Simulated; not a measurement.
**NaF: a changed input and its effect**

System: NaF (P4/mmm, 2 atoms in the cell).
Method of run A: DFT, r2SCAN, plane waves, PAW, no spin polarisation.

The structure was built on a prototype by a generator. The geometry comes from this level: r2SCAN (a point of a series of strains). Text and figures count atoms from 1; the logs count them from 0 in places.

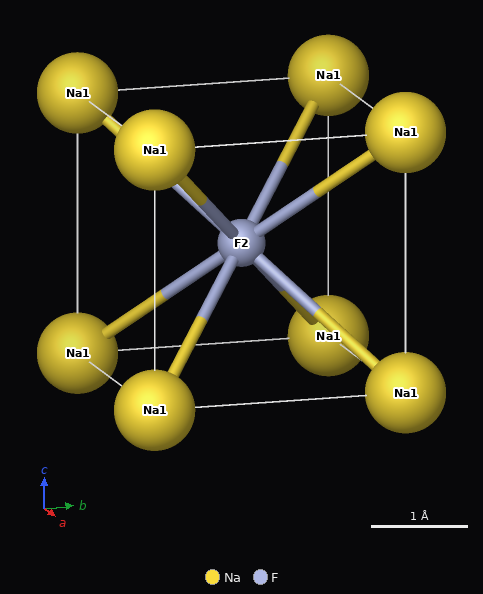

Figure 1. The structure (ball-and-stick view of the cell of the calculation, seen slightly off an axis; atoms are numbered from 1 in the order of the input). Near neighbours in the crystal (not all of them lie inside the picture): Na has 8 F at 2.39 Å; F has 8 Na at 2.39 Å.

**Input, run A**
```yaml
crystal:
  lattice:
    - [2.7457166213, 0.0, 0.0]
    - [0.0, 2.7457166213, 0.0]
    - [0.0, 0.0, 2.7957006962]
  atoms:
    - { symbol: Na, position: [0.0, 0.0, 0.0] }
    - { symbol: F, position: [0.5, 0.5, 0.5] }
kpoints:
  mp_grid: { grid: [10, 10, 10] }
  band_path:
    path:
      - [0.0, 0.0, 0.0]
      - [0.0, 0.5, 0.0]
      - [0.5, 0.5, 0.0]
      - [0.5, 0.5, 0.5]
      - [0.0, 0.5, 0.5]
    npoints: 1
hamiltonian:
  xc: r2scan
scf:
  occupations: { method: fixed }
  n_extra_bands: 4
output:
  forces: true
  stress: true
  eigenvalues: true
  write_density: true
  write_potential: true
  elf: true
  volumetric_format: npy
```

Command:
```bash
dft run input.yaml --threads 4 --pin off --max-ram 3686MiB --backend cpu --events-out ev --progress --plain --runs-dir out
```

Hardware: 4 threads of an x86-64 CPU, shared host.

**Output, shortened to warnings, some set-up lines, iterations and results (run A)**
```
Basis set: ecut = 500 eV, 515 PW (Γ), exchange–correlation on 96×96×96 points (64 copies of the dense FFT grid, shifted against one another)
Symmetry: 16 space group operations
k-points: 126 of 1000
Initial density: superposition of atomic densities (neutral atoms: chi_scale 0, normalization atom), corrected by the library's trained network
[...]
SCF iter   1: F=—  HF=-2301.044838 eV  |F-HF|=—  |Δ(HF+E_count)|=         —  Δρ=9.44e-3  dr2=1.04e-2  dr2_τ=2.83e-2  ethr=1.77e-3  ⟨swp⟩=4.4  Hψ=7829  notcnv=0  defer=211
SCF iter   2: F=—  HF=-2301.078640 eV  |F-HF|=—  |Δ(HF+E_count)|=   3.38e-2  Δρ=3.07e-3  dr2=5.14e-4  dr2_τ=3.26e-4  ethr=6.47e-5  ⟨swp⟩=3.0  Hψ=4003  notcnv=0  defer=241
SCF iter   3: F=—  HF=-2301.078821 eV  |F-HF|=—  |Δ(HF+E_count)|=   1.81e-4  Δρ=9.77e-4  dr2=1.07e-4  dr2_τ=2.30e-5  ethr=3.21e-6  ⟨swp⟩=2.3  Hψ=2777  notcnv=0  defer=247
SCF iter   4: F=—  HF=-2301.078822 eV  |F-HF|=—  |Δ(HF+E_count)|=   1.59e-6  Δρ=4.72e-4  dr2=1.33e-5  dr2_τ=3.28e-6  ethr=6.71e-7  ⟨swp⟩=2.2  Hψ=2104  notcnv=0  defer=219
SCF iter   5: F=—  HF=-2301.078821 eV  |F-HF|=—  |Δ(HF+E_count)|=   1.41e-6  Δρ=2.95e-5  dr2=3.31e-8  dr2_τ=2.23e-8  ethr=8.34e-8  ⟨swp⟩=2.0  Hψ=1909  notcnv=0  defer=12
SCF iter   6: F=-2301.078821 eV  HF=-2301.078821 eV  |F-HF|=4.82e-10  |Δ(HF+E_count)|=   9.88e-8  Δρ=5.18e-6  dr2=1.43e-9  dr2_τ=1.19e-9  ethr=2.07e-10  ⟨swp⟩=7.0  Hψ=10247  …
SCF 1 converged in 6 iterations: F = -2301.078821 eV  dr2 = 1.43e-9
NSCF: frozen V_eff on 5 k-points
SCF converged after 6 iterations
Free energy (F): -2301.078821 eV
Harris-Foulkes:  -2301.078821 eV  (|F-HF|=4.82e-10)
Internal energy: -2301.078821 eV  (E = F + TS)
E sigma→0 (E₀):  -2301.078821 eV
Fermi energy:    2.663607 eV
--- Per-component energies (eV) ---
  E_band       = -230.170236
  E_kinetic    = 331.516202
  E_local      = -1548.262301  (includes V_loc(G=0)·N_el)
  E_nonlocal   = 188.807291
  E_hartree    = 540.077489
  E_xc         = -117.683025
  E_vxc        = -173.839461  (∫ρ·V_xc dr)
  E_paw        = -470.721715  (= ΣΔE_a)
  E_vpaw       = -122.140890  (= ΣTr[D̂ρ^β])
  E_aug_tail   = 0.000996  (compensation charges beyond the density's cutoff)
  E_vtau       = 13.594013  (kinetic-family band-sum trace: ∫τ·v_τ [+ j·A + Jᵃ·Aᵃ] dr)
  E_ewald      = -1224.756100
  E_core_change = -0.057659  (= ΣΔE_core)
  E_smearing   = -0.000000  (= −TS)
  E_closure    = 0.000000  (closes the sum)
  Σ components = -2301.078821   (vs F -2301.078821, Δ=0.00e0)
--- Forces (eV/Å), atoms counted from 1 ---
  atom   1  Na    -0.00000000     0.00000000     0.00000000
  atom   2  F      0.00000000     0.00000000     0.00000000
  max |Σ_I F_I| component: 2.77e-29 eV/Å
--- Stress (GPa, compression-positive) ---
        3.264344       0.000000       0.000000
        0.000000       3.264344       0.000000
        0.000000       0.000000       0.002413
  P = ⅓ Tr σ = 2.1770 GPa (21.770 kbar)
```

The input of run B differs as follows (lines with − go, lines with + come):
```diff
-  xc: r2scan
+  xc: pbe
-  occupations: { method: fixed }
+  occupations: { method: fermi_dirac, width: 0.02 }
```

What does this change do to the results?

The total energies belong to different methods, so their difference says nothing on which is more stable or more accurate. The gap on the mesh goes from 7.26 to 6.32 eV. The pressure goes from 2.18 to 6.87 GPa. The functional changes from r2SCAN to PBE. The number of SCF iterations is the same. The default cutoff goes from 500 to 420 eV with the change. The plane waves at Γ go from 515 to 437.

**Output, shortened to warnings, some set-up lines, iterations and results (run B)**
```
Basis set: ecut = 420 eV, 437 PW (Γ), exchange–correlation on 40×40×40 points (8 copies of the dense FFT grid, shifted against one another)
Symmetry: 16 space group operations
k-points: 126 of 1000
Initial density: superposition of atomic densities (neutral atoms: chi_scale 0, normalization atom), corrected by the library's trained network
[...]
SCF iter   1: F=—  HF=-2297.064819 eV  |F-HF|=—  |Δ(HF+E_count)|=         —  Δρ=1.06e-3  dr2=3.01e-4  ethr=1.77e-3  ⟨swp⟩=6.0  Hψ=8417  notcnv=0
SCF iter   2: F=—  HF=-2297.064301 eV  |F-HF|=—  |Δ(HF+E_count)|=   5.18e-4  Δρ=5.26e-4  dr2=5.27e-5  ethr=1.88e-6  ⟨swp⟩=2.0  Hψ=3886  notcnv=0
SCF iter   3: F=—  HF=-2297.064182 eV  |F-HF|=—  |Δ(HF+E_count)|=   1.19e-4  Δρ=3.73e-4  dr2=1.40e-5  ethr=3.30e-7  ⟨swp⟩=2.0  Hψ=2536  notcnv=0
SCF iter   4: F=—  HF=-2297.064181 eV  |F-HF|=—  |Δ(HF+E_count)|=   1.62e-6  Δρ=1.49e-4  dr2=3.46e-6  ethr=8.77e-8  ⟨swp⟩=2.0  Hψ=2030  notcnv=0
SCF iter   5: F=—  HF=-2297.064180 eV  |F-HF|=—  |Δ(HF+E_count)|=   2.98e-7  Δρ=5.06e-5  dr2=4.25e-7  ethr=2.16e-8  ⟨swp⟩=2.0  Hψ=1749  notcnv=0
SCF iter   6: F=-2297.064180 eV  HF=-2297.064180 eV  |F-HF|=2.36e-8  |Δ(HF+E_count)|=   5.12e-8  Δρ=1.65e-5  dr2=4.51e-8  ethr=6.25e-10  ⟨swp⟩=8.3  Hψ=9451  notcnv=0
SCF 1 converged in 6 iterations: F = -2297.064180 eV  dr2 = 4.51e-8
NSCF: frozen V_eff on 5 k-points
SCF converged after 6 iterations
Free energy (F): -2297.064180 eV
Harris-Foulkes:  -2297.064180 eV  (|F-HF|=2.36e-8)
Internal energy: -2297.064180 eV  (E = F + TS)
E sigma→0 (E₀):  -2297.064180 eV
Fermi energy:    6.467401 eV
--- Per-component energies (eV) ---
  E_band       = -210.973076
  E_kinetic    = 330.119643
  E_local      = -1544.482635  (includes V_loc(G=0)·N_el)
  E_nonlocal   = 188.774260
  E_hartree    = 537.524119
  E_xc         = -120.526393
  E_vxc        = -154.657688  (∫ρ·V_xc dr)
  E_paw        = -463.719231  (= ΣΔE_a)
  E_vpaw       = -105.782022  (= ΣTr[D̂ρ^β])
  E_aug_tail   = 0.002156  (compensation charges beyond the density's cutoff)
  E_ewald      = -1224.756100
  E_smearing   = -0.000000  (= −TS)
  E_closure    = 0.000000  (closes the sum)
  Σ components = -2297.064180   (vs F -2297.064180, Δ=0.00e0)
--- Forces (eV/Å), atoms counted from 1 ---
  atom   1  Na    -0.00000000     0.00000000     0.00000000
  atom   2  F      0.00000000     0.00000000     0.00000000
  max |Σ_I F_I| component: 2.79e-29 eV/Å
--- Stress (GPa, compression-positive) ---
        7.928863       0.000000       0.000000
        0.000000       7.928863       0.000000
        0.000000       0.000000       4.748116
  P = ⅓ Tr σ = 6.8686 GPa (68.686 kbar)
```

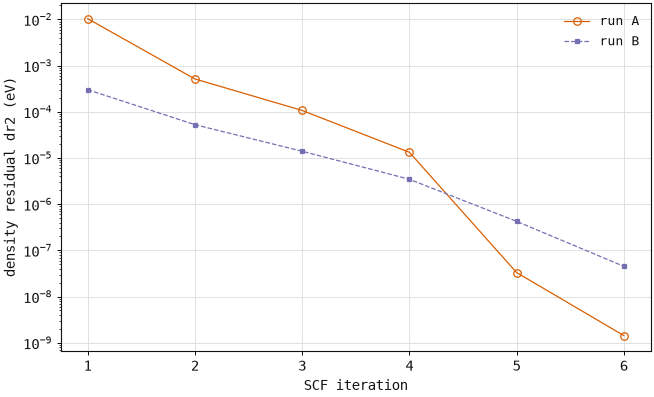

Figure 2. Convergence of the two runs: density residual dr2 against the SCF iteration. Run A takes 6 iterations in all, and run B takes 6.

**The two runs side by side**

```tsv
quantity	run A	run B
outcome	converged	converged
free energy per atom (eV)	−1150.5394	−1148.5321
gap on the mesh (eV)	7.26	6.32
pressure (GPa)	2.18	6.87
largest force (eV/Å)	0.000	0.000
SCF iterations	6	6
irreducible k-points	126	126
plane waves at Γ	515	437
wall time (shared host)	7.4 s	3 s
```

For run B: The cell is under a pressure of 6.9 GPa at this level, so it is not at its volume of zero pressure.
